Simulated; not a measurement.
RuF$_{4}$

```yaml
crystal:
  lattice:
    - [3.39528, 0.00000, 0.00000]
    - [0.00000, 3.39528, 0.00000]
    - [0.00000, 0.00000, 5.83767]
  atoms:
    - { symbol: Ru, position: [0.00000, 0.00000, 0.00000] }
    - { symbol: F, position: [0.50000, 0.00000, 0.19663] }
    - { symbol: F, position: [0.00000, 0.50000, 0.80337] }
    - { symbol: F, position: [0.50000, 0.00000, 0.80337] }
    - { symbol: F, position: [0.00000, 0.50000, 0.19663] }
```

Space group P4/mmm; a structure generated by program, which may or may not match a known phase; computed without spin polarisation.

Theory: DFT PBE, scalar-relativistic, plane waves, PAW.

Core electrons are frozen (PAW), and the valence fields are smoothed inside the atomic spheres.

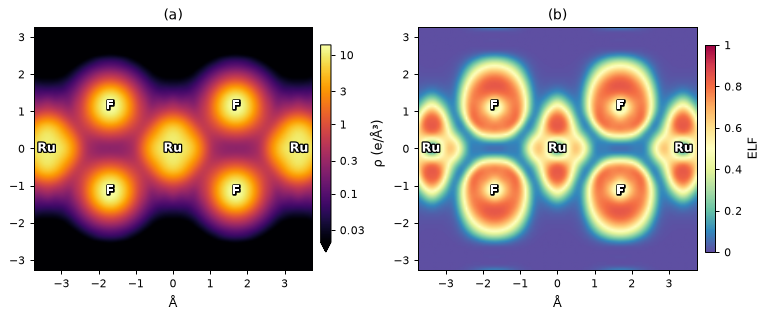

Figure 1. (a) valence charge density (pseudo); (b) ELF on the (100) plane of the conventional cell.

Question: What do the fields say about this system?

Answer:
- The section cuts through Ru and F sites.
- Ru–F (2.05 Å): ρ is about 0.63 e/Å³ halfway; the ELF peaks at about 0.80 in the valence shell of F, 0.6 Å from its nucleus, and is about 0.15 at the midpoint (no localised pair shows between them).
- The density dies away to nearly zero in the voids.
- The features right at Ru lie inside the PAW spheres, where the map follows smoothed inner orbitals and isn't to be read closely.

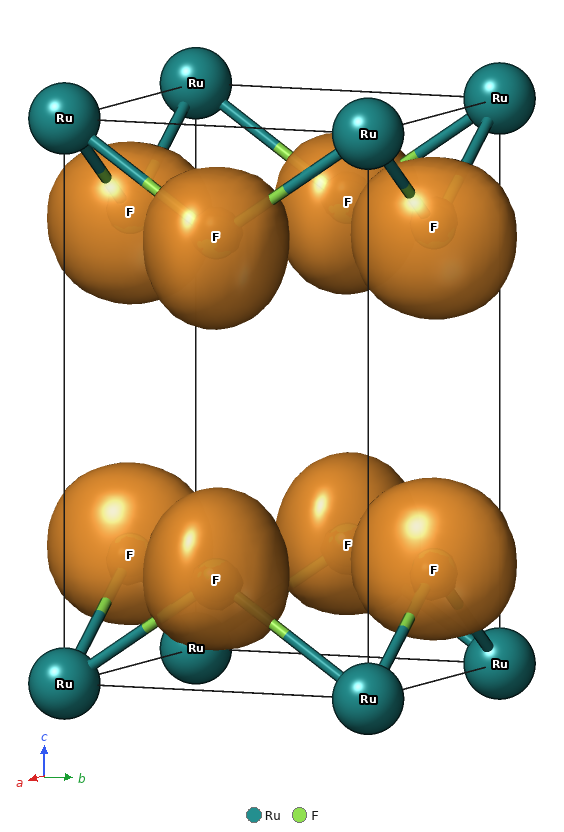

Figure 2. Isosurface of the ELF at 0.65 (orange), seen slightly off an axis. Only the valence region is drawn (cores and ρ < 0.01 e/Å³ removed). Sticks mark near contacts.

Question: Identify the bonds, lone pairs and shells in this picture.

Answer: At this value the surface marks out four regions wrapped around F (the valence shell of each), counted in one cell of 5 atoms. Any copies at cell faces, edges or corners count once.

Question: Metal or insulator at this level of theory?

Answer: It is gapped, with a Kohn–Sham gap of 0.45 eV on the k-point mesh (the band edges may lie off the mesh, which would make the gap smaller).

Question: Which way does charge flow, and how much by Bader's partition?

Answer: Electrons move from Ru towards F. Bader charges: Ru +2.00 and F −0.50 e.

Timing: the PBE single point behind this (5 atoms in its input) needed 1.8 min of wall time on one thread of Intel Xeon at 2.5 GHz (Skylake/Cascade Lake), with a peak memory of 0.51 GiB. The command was `dft run input.yaml --threads 1 --pin off --max-ram 2560MiB --backend cpu --events-out ev --progress --plain --runs-dir out`. The host was shared with other jobs. The program was a development build.
